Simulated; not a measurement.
## Ni: geometry relaxation (part 2 of 2)

The same run, continued: Ni (slab, 5 atoms in the cell); DFT, PBEsol, all-electron LAPW, scalar-relativistic, spin-polarised; 17×17×1 k-mesh, Fermi–Dirac smearing of 0.1 eV, collinear spins. It belongs to a series of runs on one base structure; here: atoms relaxed, LAPW.

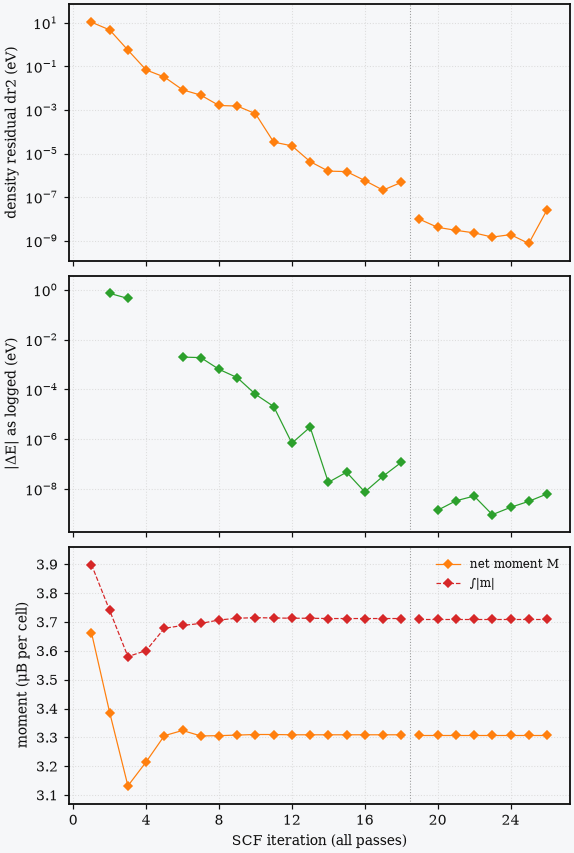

**Figure 1.** Convergence of the self-consistent field: density residual dr2, size of the energy change and magnetic moment against the SCF iteration. The dotted lines part the SCF passes of the relaxation: geometry steps, rejected trials and re-solves on a re-selected basis. The passes take 18 and 8 iterations. The net moment goes from 3.7 to 3.3 μB per cell.

```
SCF converged after 8 iterations
Magnetization: 3.3091 μB (46.6546 up, 43.3454 down)
Absolute magnetization: 3.7119 μB (∫|ρ↑−ρ↓|)
Spin contamination: 0.0404 ħ² per cell (⟨S²⟩ above its minimum at these occupations)
Per-site moments (μB) at R_I (Å): [(0.7451269817450736, 1.1675324215391278), (0.6585554590596736, 1.1675324215391278), (0.65725114049099, 1.1675324215391278), (0.65855519767236, 1.1675324215391278), (0.7451267212892798, 1.1675324215391278)]
Free energy (F): -206738.758199 eV
Harris-Foulkes:  -206738.758199 eV  (|F-HF|=7.38e-8)
Internal energy: -206738.481710 eV  (E = F + TS)
E sigma→0 (E₀):  -206738.619954 eV
Entropy (-TS):   -0.276489 eV (-55.298 meV/atom)
Fermi energy:    4.168630 eV
Dipole field:    D = -0.000000 V/Å  (p = -0.000000 e·Å, saw-weighted, corrected)
Work function:   Φ+ = 5.0539 eV   Φ− = 5.0539 eV
Levels:          The Fermi level and band energies are counted from a zero that moves with the ramp; work functions are not
--- Per-component energies (eV) ---
  E_band       = -2669.481896
  E_kinetic    = 210023.365040
  E_xc         = -8475.337487
  E_efield     = 0.000000  (sawtooth field / dipole correction)
  E_electrostatic = -408286.509263  (all electrons and nuclei)
  E_smearing   = -0.276489  (= −TS)
  E_closure    = 0.000000  (closes the sum)
  E_atoms      = -206701.727222  (free atoms, spherical and without spin; not in F)
  Σ components = -206738.758199   (vs F -206738.758199, Δ=0.00e0)
  Basis errors (estimates in eV, not in F): energy 3.2e-4 per atom: plane waves 2.9e-4 (1.7e-4 summed), levels above the bands 7.2e-44, relativity 1.6e-8, radial functions 2.3e-5, core shells 1.8e-9; eigenvalues (radial functions only) 3.6e-7; not estimated: angular momenta, meshes, grids; target (lapw.basis_error) 1.0e-3; muffin-tin radii Ni 1.168 Å
--- Forces (eV/Å), atoms counted from 1 ---
  atom   1  Ni     0.00000000     0.00000000     0.00063387
  atom   2  Ni     0.00000000     0.00000000    -0.00026753
  atom   3  Ni     0.00000000     0.00000000     0.00001778
  atom   4  Ni    -0.00000000     0.00000000     0.00025837
  atom   5  Ni    -0.00000000     0.00000000    -0.00063737
  max |Σ_I F_I| component: 5.11e-6 eV/Å
--- Stress (GPa, compression-positive) ---
       -1.977168       0.000000       0.000000
        0.000000      -1.977168       0.000000
        0.000000       0.000000      -0.001367
  P = ⅓ Tr σ = -1.3186 GPa (-13.186 kbar)
--- Band table (eV; the first three rows and the last of 90) ---
  k-point 0 ↑: bands = ["-99.2866", "-99.2820", "-99.2061", "-98.9292", "-98.9292", "-59.8861", "-59.8340", "-59.7453", "-59.7453", "-59.7330", "-59.7330", "-59.7017", "-59.6464", "-59.6464", "-59.4494", "-59.4494", "-59.4493", "-59.4493", "-59.3391", "-59.3387", "-4.8894", "-3.6782", "-1.9022", "-0.7360", "-0.7066", "-0.1826", "0.1720", "0.7736", "1.3276", "1.5710", "1.7316", "1.7316", "2.1044", "2.1044", "2.2886", "2.6125", "2.7744", "2.7744", "2.8124", "2.8626", "2.8988", "3.0304", "3.3518", "3.3752", "3.3752", "3.5556", "3.6322", "3.6774", "3.6774", "4.7114", "6.0342", "9.0258", "9.3862", "10.2100", "11.5896", "12.8079", "14.8776"]
  k-point 1 ↑: bands = ["-99.2860", "-99.2815", "-99.2058", "-98.9288", "-98.9288", "-59.8846", "-59.8347", "-59.7495", "-59.7444", "-59.7412", "-59.7326", "-59.6991", "-59.6507", "-59.6463", "-59.4538", "-59.4537", "-59.4491", "-59.4490", "-59.3387", "-59.3383", "-4.7975", "-3.5918", "-1.8265", "-0.6713", "-0.6524", "-0.1520", "0.1969", "0.7874", "1.3311", "1.5944", "1.7215", "1.7448", "1.9938", "2.0980", "2.4103", "2.4405", "2.6465", "2.7092", "2.8174", "2.8754", "3.0621", "3.1690", "3.2217", "3.2406", "3.4578", "3.5170", "3.5505", "3.6118", "3.6918", "4.9355", "6.2825", "9.1127", "9.4804", "10.2947", "11.6801", "12.8824", "14.9613"]
  k-point 2 ↑: bands = ["-99.2841", "-99.2800", "-99.2049", "-98.9275", "-98.9275", "-59.8805", "-59.8369", "-59.7615", "-59.7602", "-59.7420", "-59.7311", "-59.6957", "-59.6628", "-59.6462", "-59.4664", "-59.4662", "-59.4483", "-59.4483", "-59.3374", "-59.3372", "-4.5254", "-3.3386", "-1.6121", "-0.4994", "-0.4942", "-0.0615", "0.2755", "0.8339", "1.3316", "1.6560", "1.7038", "1.7820", "1.8557", "2.0768", "2.1251", "2.5376", "2.5721", "2.6890", "2.8002", "2.8351", "2.9877", "3.0557", "3.0882", "3.1209", "3.4572", "3.4582", "3.6058", "3.6985", "3.7275", "5.4366", "6.8828", "9.3725", "9.7630", "10.5477", "11.9518", "13.1030", "15.2105"]
  k-point 44 ↓: bands = ["-98.4235", "-98.4235", "-98.3575", "-97.9951", "-97.9951", "-59.0827", "-59.0824", "-59.0559", "-59.0551", "-58.9916", "-58.9883", "-58.9587", "-58.9566", "-58.9143", "-58.6696", "-58.6695", "-58.6694", "-58.6694", "-58.4778", "-58.4778", "-0.2714", "-0.1540", "0.1989", "0.4567", "0.4594", "0.6462", "0.9115", "0.9501", "0.9543", "1.8501", "1.8638", "3.0405", "3.0582", "3.6157", "3.7180", "4.0534", "4.1229", "4.1733", "4.1779", "4.2812", "4.4664", "4.4925", "4.5854", "4.8011", "4.8238", "7.1807", "7.5690", "9.0885", "9.4953", "11.4781", "12.0278", "13.8386", "14.1284", "14.4667", "14.7154", "14.7541", "15.0901"]
--- Relaxed structure (2 steps of the walk, 2 accepted, 0 SCFs on fresh bases) ---
  F+E_penalty+E_count = -206738.75819867 eV   max|allowed force component| = 6.384e-4 eV/Å
  atoms:
    - { symbol: Ni, position: [0.0, 0.0, 0.3509781962] }
    - { symbol: Ni, position: [0.5, 0.5, 0.4238870205] }
    - { symbol: Ni, position: [0.0, 0.0, 0.49999991940000005] }
    - { symbol: Ni, position: [0.5, 0.5, 0.5761129745] }
    - { symbol: Ni, position: [0.0, 0.0, 0.6490218893] }
```

## Trajectory as extended XYZ (Å, eV, eV/Å), 2 frames, from step=1 to step=2
```
5
Lattice="2.4497 0.0000 0.0000 0.0000 2.4497 0.0000 0.0000 0.0000 22.9287" Properties=species:S:1:pos:R:3:forces:R:3 step=1 energy=-206738.75820
Ni    0.0000    0.0000    8.0475    0.0000   0.0000   0.0007
Ni    1.2248    1.2248    9.7192    0.0000   0.0000  -0.0004
Ni    0.0000    0.0000   11.4643    0.0000   0.0000   0.0000
Ni    1.2248    1.2248   13.2095    0.0000   0.0000   0.0004
Ni    0.0000    0.0000   14.8812    0.0000   0.0000  -0.0008
5
Lattice="2.4497 0.0000 0.0000 0.0000 2.4497 0.0000 0.0000 0.0000 22.9287" Properties=species:S:1:pos:R:3:forces:R:3 step=2 energy=-206738.75820
Ni    0.0000    0.0000    8.0475    0.0000   0.0000   0.0006
Ni    1.2248    1.2248    9.7192    0.0000   0.0000  -0.0003
Ni    0.0000    0.0000   11.4643    0.0000   0.0000   0.0000
Ni    1.2248    1.2248   13.2095    0.0000   0.0000   0.0003
Ni    0.0000    0.0000   14.8812    0.0000   0.0000  -0.0006
```

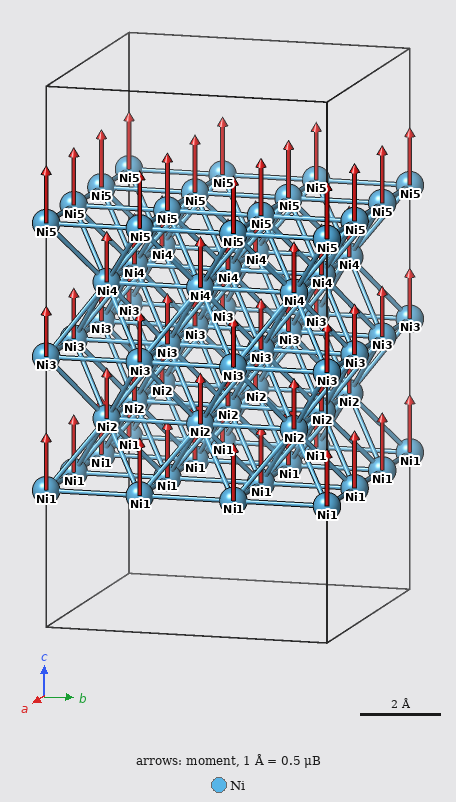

**Figure 2.** Magnetic moments of the sites as red arrows (ball-and-stick view of the 3 × 3 repeat of the cell, with the vacuum cut short, seen slightly off an axis; atoms are numbered from 1 in the order of the input); small moments hardly show. The run is collinear, so the axis drawn is arbitrary. Site moments: Ni1, Ni5 (0.75 μB); Ni2, Ni3, Ni4 (0.66 μB). They are counted near the atoms and needn't add up to the moment of the cell.

This output came from the following input.

## Input
```yaml
crystal:
  lattice:
    - [2.4496600307, 0.0, 0.0]
    - [0.0, 2.4496600307, 0.0]
    - [0.0, 0.0, 22.9287]
  atoms:
    - { symbol: Ni, position: [0.0, 0.0, 0.3509781962], spin: 1.0 }
    - { symbol: Ni, position: [0.5, 0.5, 0.4238870205], spin: 1.0 }
    - { symbol: Ni, position: [0.0, 0.0, 0.4999999194], spin: 1.0 }
    - { symbol: Ni, position: [0.5, 0.5, 0.5761129745], spin: 1.0 }
    - { symbol: Ni, position: [0.0, 0.0, 0.6490218893], spin: 1.0 }
magnetization:
  spin_polarized: true
kpoints:
  mp_grid: { grid: [17, 17, 1] }
scf:
  occupations: { method: fermi_dirac, width: 0.1 }
hamiltonian:
  xc: pbesol
  pseudopotentials: { kind: all_electron, lapw: { basis_error: 0.001 } }
output:
  forces: true
  stress: true
  eigenvalues: true
relax:
  f_tol: 0.01
  max_steps: 12
efield:
  axis: 3
  amplitude: 0
  dipole_correction: true
```

Command:
```bash
dft run input.yaml --threads 3 --pin off --max-ram 9216MiB --backend cpu --events-out ev --progress --plain --runs-dir out
```

## Summary

- outcome: converged
- electrons in bands: 90
- free energy: −206738.7582 eV
- Fermi energy: 4.169 eV
- net moment of the cell: 3.31 μB
- integrated absolute moment: 3.71 μB
- final volume: 137.59 Å³
- largest force (length of the vector) at the end: 0.001 eV/Å
- hardware: 3 threads of Arm Neoverse V2, 128 GiB of memory available, shared host
- wall time: 7.9 min (CPU time 23 min)
- peak memory: 1.4 GiB
